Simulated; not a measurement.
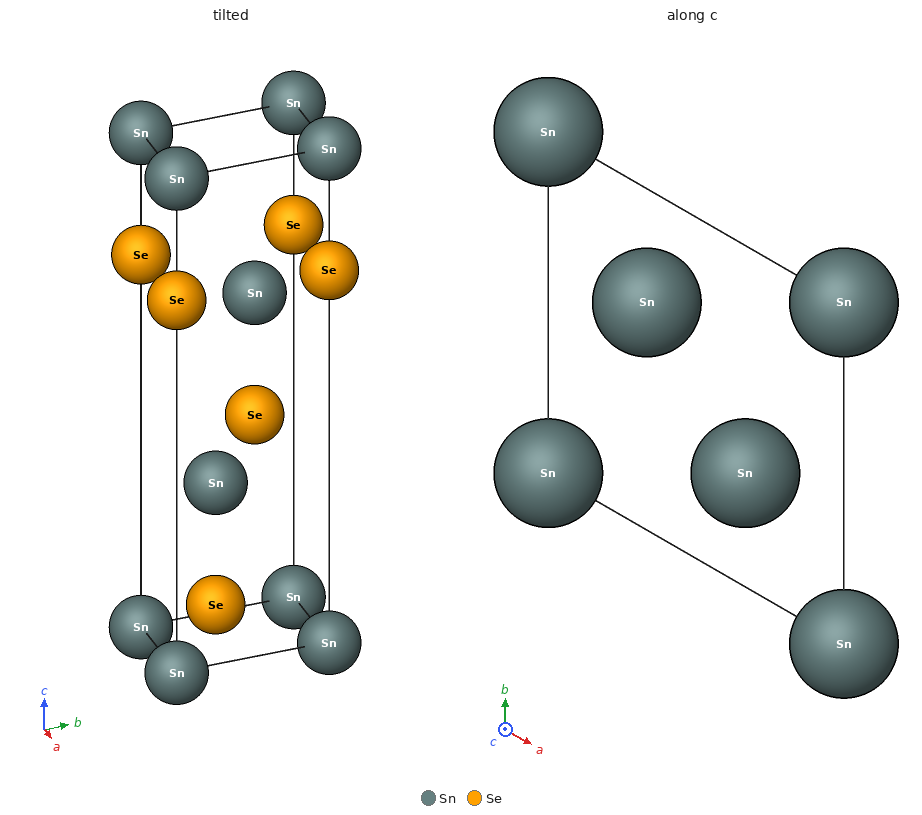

This spheres-only model is shown slightly off an axis and along the c axis. The lines enclose the conventional unit cell; boundary atoms appear with their images.

SnSe, space group R3m (No. 160), a = 4.757 Å, b = 4.757 Å, c = 12.087 Å, α = 90.00°, β = 90.00°, γ = 120.00°. Provenance: a structure type filled with these elements by a generator (whether the compound takes this form wasn't checked). The cell was then strained or its atoms displaced on purpose. It was run through an electronic-structure code as a DFT input.

This one geometry was computed with an electronic-structure code (DFT, plane waves, PAW) at three levels of theory: r2SCAN, HSE06 and PBE. It was relaxed with r2SCAN and then strained.

### How does the band gap change with the level of theory?

PBE: a gap of 0.12 eV, indirect; r2SCAN: a gap of 0.19 eV, indirect; HSE06: a gap of 0.46 eV, indirect.

### Collect the results in a table.

| level | cutoff (eV) | k-mesh of the run's cell | gap (eV) | pressure (GPa) |
| --- | --- | --- | --- | --- |
| r2SCAN | 500 | 6×6×6 | 0.19 | -1.2 |
| HSE06 | 420 | 4×4×4 | 0.46 | -1.1 |
| PBE | 420 | 6×6×6 | 0.12 | -0.4 |

Gaps are taken on the k-mesh, the band path or extra points of each run.

Wall time of the runs with 2 atoms in the input: PBE single point, 9.2 s; r2SCAN single point, 16 s; HSE06 single point, 3.4 min. They ran on 4 threads (processor not recorded). Launch command: `dft run input.yaml --threads 4 --pin off --max-ram 3686MiB --backend cpu --events-out ev --progress --plain --runs-dir out`. This isn't a like-for-like benchmark. The program was a development build.
